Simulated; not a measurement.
System: FeN, space group F-43m, 2 atoms in the cell.

```xyz
2
Lattice="0.0000 2.2983 2.2983 2.2983 0.0000 2.2983 2.2983 2.2983 0.0000" Properties=species:S:1:pos:R:3 pbc="T T T"
Fe    0.0000    0.0000    0.0000
N     1.1491    1.1491    1.1491
```

Method: DFT with LDA, PAW plane waves, Ueff = 3.31 eV on Fe d, spin-polarised, 9×9×9 k mesh, 420 eV cutoff.

What will the band structure and density of states look like? The path is Γ–X–U–K–Γ–L–W–X.

A metal: 3 spin-up and 1 spin-down bands cross the Fermi level along this path. Bands cross the Fermi level on Γ–X, K–Γ, Γ–L and L–W, and not on X–U, U–K and W–X. At U the nearest levels lie 0.80 eV below and 0.78 eV above the Fermi level. The density of states at the Fermi level is about 1.3 per eV and cell (mean within 0.25 eV), or 0.64 per atom.

The structure was built from a prototype or by substitution, so it need not be a known phase. The cell is at −13 GPa in this functional.

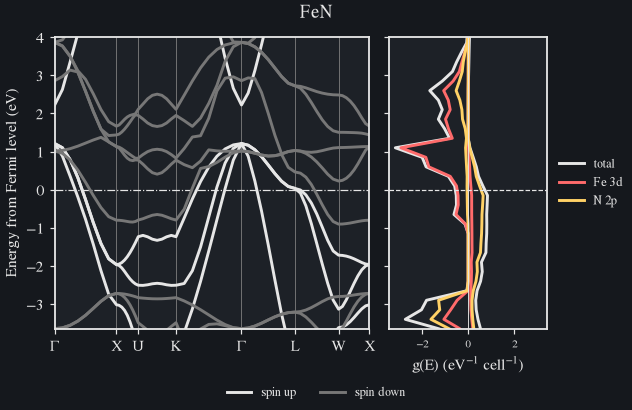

Band structure and density of states. Energies are counted from the Fermi level. The path runs straight from each named point to the next. The partial curves are projected on Löwdin-orthogonalised atomic shells. Spin-down states are drawn negative.

Timing: the run behind this (2 atoms in its input) needed 20 s of wall time on one thread (processor not recorded). The command was `dft run input.yaml --threads 1 --pin off --max-ram 2560MiB --backend cpu --events-out ev --progress --plain --runs-dir out`. The program was a development build.
